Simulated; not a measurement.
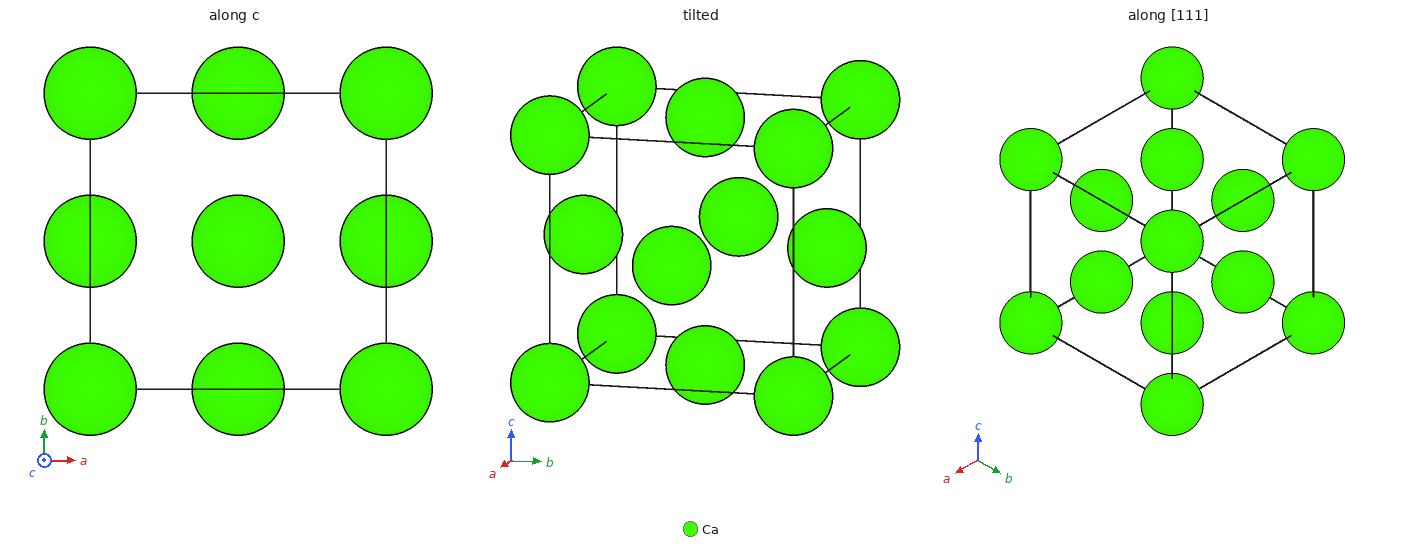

Spheres-only representation of a periodic structure, projected along the c axis, slightly off an axis and along [111]. The outline marks the conventional unit cell.

> Count the atoms in the cell.

4 (calcium), counting shared atoms by their share.

> Lattice type?

Face-centred cubic.

> Determine the space group.

Fm-3m (No. 225), with Ca on 4a.

> Which prototype does it follow?

Face-centred cubic (Cu type).

Origin of the cell: the standard structure of this element. The cell was then set to another volume. It went into a calculation with the program.

Cost: the LDA single point behind this took 0.37 s (wall time) on 4 threads (processor not recorded). The program was a development build.
